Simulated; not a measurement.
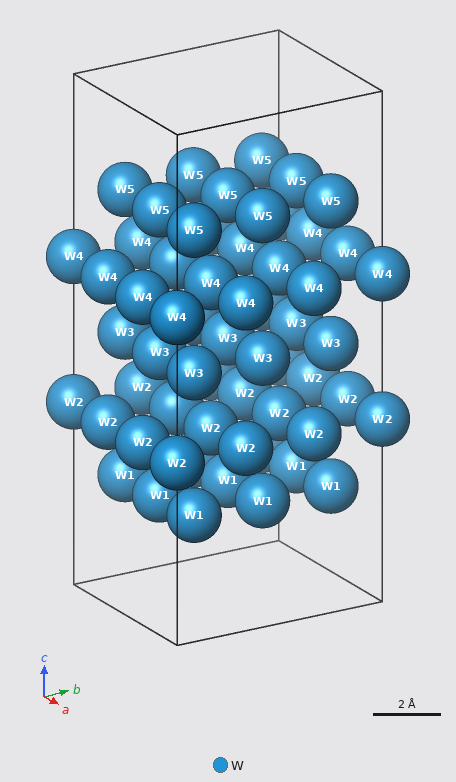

Figure 1. The structure as given in the input (spheres-only view of the 3 × 3 repeat of the cell, with the vacuum cut short, seen slightly off an axis; atoms are numbered from 1 in the order of the input).

**Band-structure calculation, with input and output: W**

System: W (slab, 5 atoms in the cell).
Method: DFT PBE, scalar-relativistic, plane waves, PAW, no spin polarisation.

It belongs to a series of runs on one base structure; here: bands of the relaxed slab. Figures and captions count atoms from 1; the log counts them from 0 in places.

The input
```yaml
crystal:
  lattice:
    - [2.7570339078, 0.0, 0.0]
    - [-0.9190113026, 2.5993564963, 0.0]
    - [0.0, 0.0, 24.004435037]
  atoms:
    - { symbol: W, position: [0.5, 0.5, 0.3156987569] }
    - { symbol: W, position: [0.0, 0.0, 0.4060198311] }
    - { symbol: W, position: [0.5, 0.5, 0.4999999976] }
    - { symbol: W, position: [0.0, 0.0, 0.5939801708] }
    - { symbol: W, position: [0.5, 0.5, 0.6843012437] }
basis:
  ecutwfc: 420
kpoints:
  mp_grid: { grid: [13, 13, 1] }
  band_path:
    path: [[0.5, 0, 0], [0, 0, 0], [0, 0.5, 0], [0.5, 0.5, 0], [0, 0, 0]]
    npoints: 12
hamiltonian:
  xc: pbe
scf:
  occupations: { method: gaussian, width: 0.1 }
  n_extra_bands: 16
output:
  forces: true
  eigenvalues: true
  populations: true
  fatbands: true
  write_density: true
  write_potential: true
  elf: true
  volumetric_format: npy
efield:
  axis: 3
  dipole_correction: true
  ramp_width: 0.04
```

Machine: 2 threads of Arm Neoverse V1, 24 GiB of memory available, shared host.

Launch command:
```bash
dft run input.yaml --threads 2 --pin off --max-ram 5632MiB --backend cpu --events-out ev --progress --plain --runs-dir out
```

The program's output
```
scf.n_extra_bands = 16 over 35 filled bands (N_el = 70.0): the run solves 51 bands
Engine: dft, aarch64-unknown-linux-gnu
Pseudopotentials: kind: paw
Pseudopotential: W, paw, valence charge 14, recommended cutoff 420 eV (normal), W.paw
Functional definition: PBE
  parameter kappa = 0.804
  parameter beta = 0.06672455060314922
  exchange = pbe_x(kappa = kappa, mu = beta*pi^2/3)
  correlation = pbe_c(beta = beta)
Crystal: 5 atoms, lattice volume = 172.028 Å³
Basis set: ecut = 420 eV, 3415 PW (Γ), exchange–correlation on 40×40×324 points (8 copies of the dense FFT grid, shifted against one another)
Bands: 51, of which v1, the nominal top of the filled ones, is band 35 counted from 1 (34 counted from 0)
Symmetry: 4 space group operations
k-points: 49 of 169
Non-local potential: W, projectors of the file, l = 0: 3, l = 1: 2, l = 2: 2, l = 3: 1
PAW form: soft (Blöchl's): semilocal exchange-correlation on the pseudo side does not see the compensation charge
PAW one-centre angular grid: W, 590 points (default); XC on 64 Gauss nodes
Initial density: superposition of atomic densities (neutral atoms: chi_scale 0, normalization atom), corrected by the library's trained network
Initial wavefunctions: pseudopotential atomic-orbital guess
Functional: x = pbe(κ = 0.804, μ = 0.2195149727645171), c = pbe(β = 0.06672455060314922)
SCF iter   1: F=—  HF=-51921.232742 eV  |F-HF|=—  |Δ(HF+E_count)|=         —  Δρ=6.74e-3  dr2=8.91e-1  ethr=1.77e-3  p=0.000 e·Å  D=2.15e-9 V/Å  ΔV_dip=-0.00 eV  dr2_dipole=1.09e-6  V_vac-E_F(+/−)=4.93/4.93 eV  ⟨swp⟩=7.6  Hψ=11567  notcnv=0  defer=47
efield: sawtooth ramp at fractional position 0.9800 (placed from the atoms, in the widest stretch of the axis that holds none; the zero of the levels goes with the place), width 0.0400; the density the first Hamiltonian is built on has a dipole p = 0.000 e·Å; the dipole correction subtracts the counter field D = 2.15e-9 V/Å, which shifts the + side's vacuum level by -0.00 eV against the − side's; the planar-averaged density in the ramp window peaks in size at 3.6e-5 e/Å³
preconditioner: auto → LDOS  [metal: Δε(μ)=0.024 eV  Ē_g=6.457 eV  σ=0.100 eV  W_gap=0.14  n_scr=16 (ndim 8)  ℏωp=15.5 eV  f_vac=0.468  D(μ)=3.98/eV (n_scr^D=14)  β→1.0]
SCF iter   2: F=—  HF=-51921.203702 eV  |F-HF|=—  |Δ(HF+E_count)|=   2.90e-2  Δρ=2.54e-3  dr2=3.01e-2  ethr=1.27e-3  p=-0.000 e·Å  D=-1.35e-5 V/Å  ΔV_dip=0.00 eV  dr2_dipole=3.32e-7  V_vac-E_F(+/−)=4.78/4.78 eV  ⟨swp⟩=1.5  Hψ=2947  notcnv=0  defer=177
SCF iter   3: F=—  HF=-51921.200468 eV  |F-HF|=—  |Δ(HF+E_count)|=   3.23e-3  Δρ=8.39e-4  dr2=4.58e-3  ethr=4.30e-5  p=0.000 e·Å  D=2.60e-6 V/Å  ΔV_dip=-0.00 eV  dr2_dipole=5.36e-8  V_vac-E_F(+/−)=4.79/4.79 eV  ⟨swp⟩=2.3  Hψ=2844  notcnv=0  defer=219
SCF iter   4: F=—  HF=-51921.200090 eV  |F-HF|=—  |Δ(HF+E_count)|=   3.78e-4  Δρ=1.86e-4  dr2=1.98e-4  ethr=6.54e-6  p=0.000 e·Å  D=1.19e-6 V/Å  ΔV_dip=-0.00 eV  dr2_dipole=3.55e-9  V_vac-E_F(+/−)=4.78/4.78 eV  ⟨swp⟩=2.3  Hψ=2761  notcnv=0  defer=219
SCF iter   5: F=—  HF=-51921.200082 eV  |F-HF|=—  |Δ(HF+E_count)|=   8.15e-6  Δρ=5.84e-5  dr2=7.70e-6  ethr=2.82e-7  p=0.000 e·Å  D=1.00e-6 V/Å  ΔV_dip=-0.00 eV  dr2_dipole=1.72e-10  V_vac-E_F(+/−)=4.78/4.78 eV  ⟨swp⟩=2.8  Hψ=3092  notcnv=0  defer=219
SCF iter   6: F=—  HF=-51921.200039 eV  |F-HF|=—  |Δ(HF+E_count)|=   4.29e-5  Δρ=1.55e-5  dr2=1.67e-6  ethr=1.10e-8  p=0.000 e·Å  D=2.99e-7 V/Å  ΔV_dip=-0.00 eV  dr2_dipole=4.29e-12  V_vac-E_F(+/−)=4.78/4.78 eV  ⟨swp⟩=2.7  Hψ=3467  notcnv=0  defer=171
SCF iter   7: F=-51921.200039 eV  HF=-51921.200039 eV  |F-HF|=5.79e-8  |Δ(HF+E_count)|=   1.15e-7  Δρ=5.56e-6  dr2=8.57e-8  ethr=1.43e-10  p=0.000 e·Å  D=1.72e-7 V/Å  ΔV_dip=-0.00 eV  dr2_dipole=7.15e-12  V_vac-E_F(+/−)=4.77/4.77 eV  ⟨swp⟩=21.0  Hψ=23758  notcnv=0
SCF 1 converged in 7 iterations: F = -51921.200039 eV  dr2 = 8.57e-8
  greatest PAW one-centre occupation: 1.000 electrons in one spin orbital (limit 2), on the W atom at site 4 (counted from 0), in its partial waves of l = 0
```

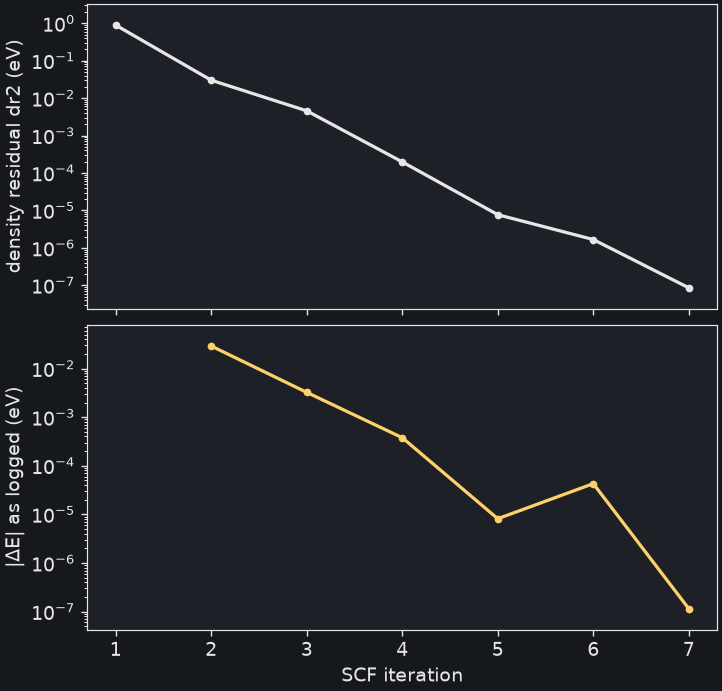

Figure 2. Convergence of the self-consistent field: density residual dr2 and size of the energy change against the SCF iteration. The residual falls at every step.

```
NSCF: frozen V_eff on 49 k-points
efield: sawtooth ramp at fractional position 0.9800 (kept from the solve that this one continues, or follows in the run), width 0.0400; the density the first Hamiltonian is built on has a dipole p = 0.000 e·Å; the dipole correction subtracts the counter field D = 1.72e-7 V/Å, which shifts the + side's vacuum level by -0.00 eV against the − side's; the planar-averaged density in the ramp window peaks in size at 1.2e-6 e/Å³
WARN: The output density's exchange-correlation potential varies sharply where the density is thin. Do not read a vacuum level from v_tot or v_xc, or from such a field of the output density. On a cell that repeats whose density bears no net charge and no dipole along the vacuum's axis use v_es (v_loc + v_h of the components); under efield.dipole_correction with no amplitude use v_es + v_field, which holds any external_charges[].barrier, or the levels of the report's work_function block, which leave it out; under a non-zero efield.amplitude the vacuum is tilted and has no level; on a cell that repeats and bears such a dipole with no correction it is tilted too, and efield.dipole_correction with no amplitude gives each side of its ramp a level where efield: is served; in a cell that repeats whose density bears a net charge (total_charge, or a fill off its count) it is curved and has none; of a slab under crystal.periodic whose density bears no net charge use v_es, which has a level on each side, short of where the two are joined; of another it falls or rises all the way out and has none; of a slab beside external_charges read slab_vacuum_level instead, which it has where they leave it neutral. The grid or the basis barely resolves most such structure, and the values can differ between equally converged runs; as a rule a tighter scf.convergence.dr2_threshold does not remove it. Where the density itself ripples (under the LDA too) a higher basis.ecutwfc lessens it. The files hold the spikes' plane waves up to the density's cutoff. Files: v_tot_of_output_density and the like, and their columns of v_z.tsv (output.write_potential); v_xc_of_output_density and the like, and their columns of v_comp_z.tsv (output.write_potential_components). Measured: with its Gaussian average of σ = 0.25 Å subtracted twice, the exchange-correlation potential is over 0.1 eV at 374 of the grid points where the equally averaged density (valence and model cores) is under 1e-3 e/Å³, and 0.697 eV at the most among them, at an averaged density of 5.8e-8 e/Å³. The input density's (outcome.potential() and, of a run that writes arrays, v_tot and v_xc) is over 0.1 eV, so measured, at 405 points of its own thin density, 0.197 eV at the most. See output.write_potential in the manual, Limitations
SCF converged after 7 iterations
Free energy (F): -51921.200039 eV
Harris-Foulkes:  -51921.200039 eV  (|F-HF|=5.79e-8)
Internal energy: -51921.182477 eV  (E = F + TS)
E sigma→0 (E₀):  -51921.191258 eV
Entropy (-TS):   -0.017562 eV (-3.512 meV/atom)
Fermi energy:    7.926520 eV
Dipole field:    D = -0.000004 V/Å  (p = -0.000004 e·Å, saw-weighted, corrected)
Work function:   Φ+ = 4.7738 eV   Φ− = 4.7737 eV
Levels:          The Fermi level and band energies are counted from a zero that moves with the ramp; work functions are not
--- Per-component energies (eV) ---
  E_band       = -1424.939112
  E_kinetic    = 2241.733413
  E_local      = -75958.409844  (includes V_loc(G=0)·N_el)
  E_nonlocal   = 4.735873
  E_hartree    = 37049.725601
  E_xc         = -1330.100058
  E_vxc        = -1187.858496  (∫ρ·V_xc dr)
  E_paw        = -42812.293550  (= ΣΔE_a)
  E_vpaw       = -624.531532  (= ΣTr[D̂ρ^β])
  E_aug_tail   = -0.000302  (compensation charges beyond the density's cutoff)
  E_efield     = 0.000000  (sawtooth field / dipole correction)
  E_vefield    = 0.000000  (∫n·V_field dr)
  E_ewald      = 28883.426391
  E_smearing   = -0.017562  (= −TS)
  E_closure    = 0.000000  (closes the sum)
  Σ components = -51921.200039   (vs F -51921.200039, Δ=0.00e0)
--- Forces (eV/Å), atoms counted from 1 ---
  atom   1  W      0.00000000    -0.00000000    -0.01987103
  atom   2  W      0.00000000     0.00000000     0.00351803
  atom   3  W      0.00000000     0.00000000     0.00000365
  atom   4  W      0.00000000    -0.00000000    -0.00352213
  atom   5  W      0.00000000     0.00000000     0.01987322
  max |Σ_I F_I| component: 1.73e-6 eV/Å
--- Band table (eV; the first three rows and the last of 49) ---
  k-point 0: bands = ["-66.2044", "-66.1722", "-66.1164", "-65.9684", "-65.9679", "-30.9976", "-30.7941", "-30.4322", "-30.2198", "-30.1322", "-30.0594", "-29.9493", "-29.8796", "-29.8793", "-29.8697", "-29.8569", "-29.7293", "-29.7195", "-29.5852", "-29.5852", "-1.2910", "-0.2555", "1.1091", "1.8344", "1.8660", "4.4985", "4.8992", "5.6471", "6.2451", "6.3594", "6.5032", "6.6619", "6.7504", "6.7933", "6.9572", "7.8773", "7.9044", "8.6324", "9.5446", "9.6932", "9.7096", "9.8800", "10.1150", "10.2190", "10.2260", "10.2958", "10.4990", "10.8220", "10.9620", "11.8592", "12.3809"]
  k-point 1: bands = ["-66.1993", "-66.1681", "-66.1138", "-65.9654", "-65.9650", "-30.9784", "-30.7878", "-30.4564", "-30.2398", "-30.1286", "-30.1122", "-29.9301", "-29.9091", "-29.9074", "-29.8937", "-29.8817", "-29.7478", "-29.7407", "-29.6110", "-29.6108", "-1.0862", "-0.0620", "1.3021", "2.0404", "2.0760", "4.5448", "4.9280", "5.6586", "6.0443", "6.2635", "6.3659", "6.5062", "6.6219", "6.9293", "7.2268", "7.5845", "8.1651", "8.2387", "9.3725", "9.4878", "9.7777", "9.8028", "10.0109", "10.2008", "10.3243", "10.3857", "10.6473", "10.9398", "11.1398", "12.0491", "12.5975"]
  k-point 2: bands = ["-66.1852", "-66.1567", "-66.1066", "-65.9571", "-65.9567", "-30.9241", "-30.7761", "-30.5316", "-30.3186", "-30.2247", "-30.1345", "-29.9975", "-29.9947", "-29.9551", "-29.9407", "-29.8782", "-29.8419", "-29.7949", "-29.6486", "-29.6469", "-0.5085", "0.4639", "1.7976", "2.5953", "2.6263", "4.6406", "4.9516", "5.6043", "5.7214", "5.7979", "6.1531", "6.3330", "6.3850", "6.9797", "7.3338", "7.5286", "7.8393", "8.7040", "9.2568", "9.3120", "9.5687", "9.7220", "10.0073", "10.1977", "10.4436", "10.7044", "10.8869", "11.0725", "11.3042", "12.5098", "13.1820"]
  k-point 48: bands = ["-66.0839", "-66.0602", "-66.0170", "-65.8662", "-65.8660", "-31.0364", "-30.9462", "-30.7949", "-30.6690", "-30.6562", "-30.5689", "-30.5572", "-30.5539", "-30.5072", "-30.3638", "-30.2505", "-30.1358", "-30.1215", "-29.9847", "-29.8581", "2.0103", "2.4220", "2.4880", "2.6868", "3.2549", "3.2839", "3.6221", "4.6714", "4.7258", "5.7338", "6.4122", "7.6161", "8.3578", "8.5792", "8.9534", "9.4339", "9.8797", "9.8879", "9.9645", "11.7361", "12.0397", "12.5412", "12.6420", "12.9444", "13.3267", "13.6980", "13.7611", "14.2469", "14.9496", "15.1762", "15.9196"]
--- Löwdin populations: 5 sites ---
  site symbol       q [e]
     0      W     13.9026
     1      W     13.8234
     2      W     13.8739
     3      W     13.8234
     4      W     13.9026
  spilling = 0.009631 (of n_electrons = 70.000000)
```

File populations.tsv
```
# site	symbol	l	j	q
# orbitals = lowdin
# n_electrons = 70.000000
# spilling = 0.009631
0	W	0_5S	-	1.971358
0	W	0_6S	-	0.996378
0	W	1_5P	-	5.985497
0	W	2_5D	-	4.949376
1	W	0_5S	-	1.961391
1	W	0_6S	-	0.877127
1	W	1_5P	-	5.987570
1	W	2_5D	-	4.997292
2	W	0_5S	-	1.963215
2	W	0_6S	-	0.897383
2	W	1_5P	-	5.987653
2	W	2_5D	-	5.025634
3	W	0_5S	-	1.961391
3	W	0_6S	-	0.877127
3	W	1_5P	-	5.987570
3	W	2_5D	-	4.997292
4	W	0_5S	-	1.971358
4	W	0_6S	-	0.996378
4	W	1_5P	-	5.985497
4	W	2_5D	-	4.949377
```

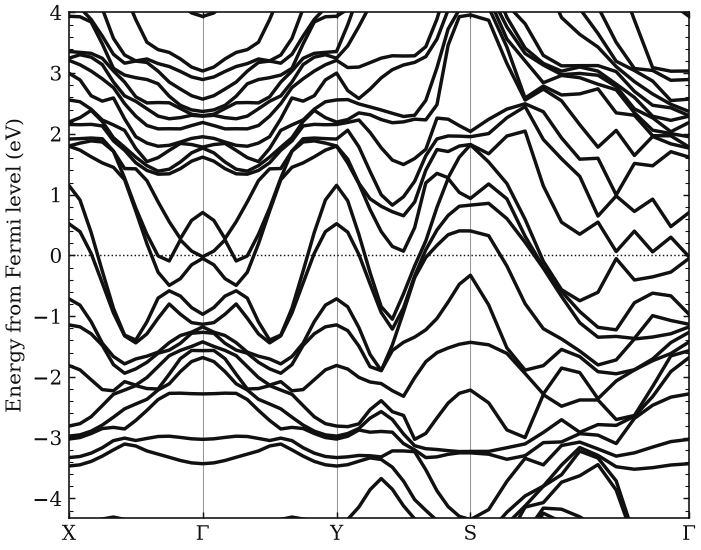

Figure 3. Band structure along X–Γ–Y–S–Γ, with energies from the Fermi level. Bands cross the Fermi level: a metal at this level of theory.

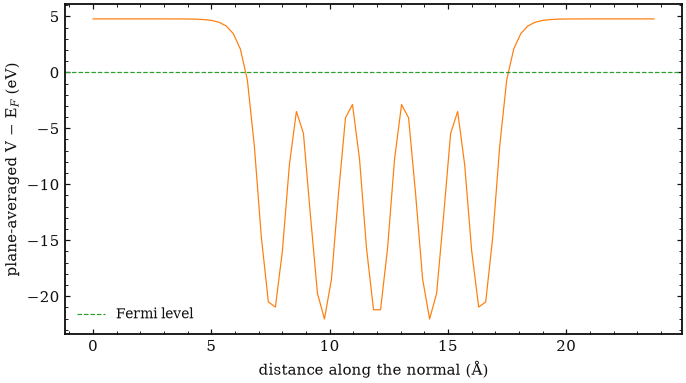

Figure 4. Plane average of the electrostatic potential energy of an electron across the cell, from the Fermi level. The vacuum level lies 4.77 eV above the Fermi level.

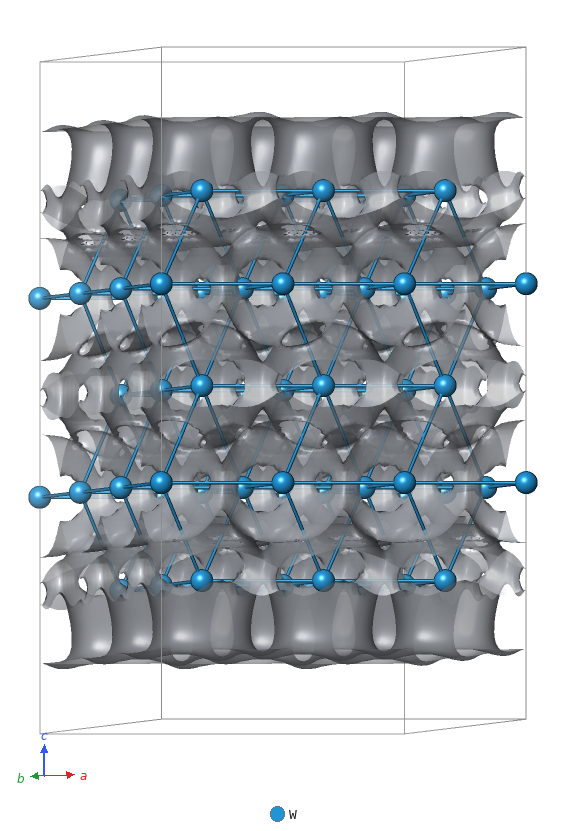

Figure 5. Isosurface of the electron localisation function at 0.4 (grey), seen at an oblique angle. Core shells and regions of very low density are left out. Sticks mark near contacts. Counts are for one cell; the picture repeats the cell along the surface.  Values along some short contacts: W–W (2.69 Å): the ELF is about 0.40 at the midpoint, which marks metallic bonding. The fields are those of the smooth PAW valence density.

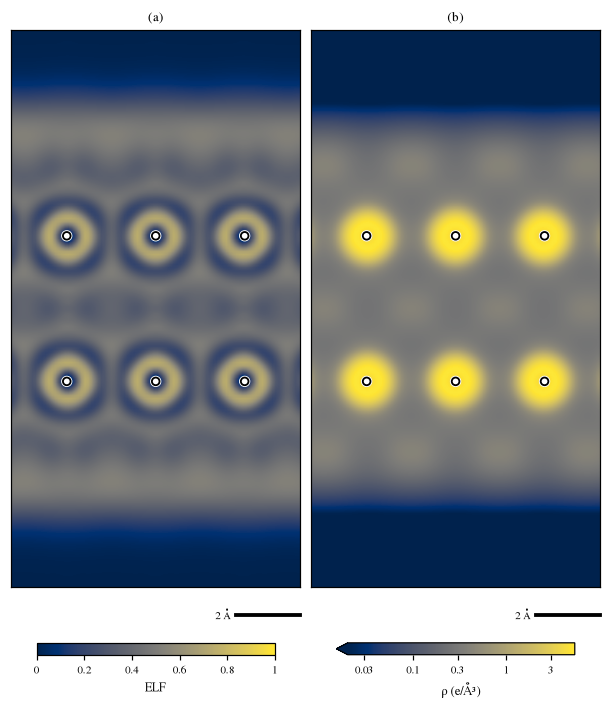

Figure 6. (a) electron localisation function; (b) valence electron density on the (100) plane of the calculation cell, a cut from vacuum to vacuum. Circles mark the nuclei in the plane (W). Atoms in the plane: W. W–W (2.76 Å): ρ is about 0.4 e/Å³ halfway; the ELF is about 0.40 at the midpoint, as expected for metallic bonding. The density dies away to nearly zero in the vacuum. The strong features right at W lie inside the PAW spheres (semicore, d or f shells) and say nothing about bonding.

Results in brief

| quantity | value |
| --- | --- |
| outcome | converged |
| electrons treated | 70 |
| free energy | −51921.2000 eV |
| work function, top face | 4.77 eV |
| work function, bottom face | 4.77 eV |
| Fermi energy | 7.927 eV |
| gap on the k-point mesh | none (metallic) |
| work function (upper face) | 4.77 eV |
| largest force (length of the vector) | 0.020 eV/Å |
| wall time | 55 s (CPU time 1.8 min) |
| peak memory | 0.64 GiB |

Remarks

The program warns: the exchange-correlation potential is rough where the density is thin. Spin–orbit coupling is left out, which matters for W.
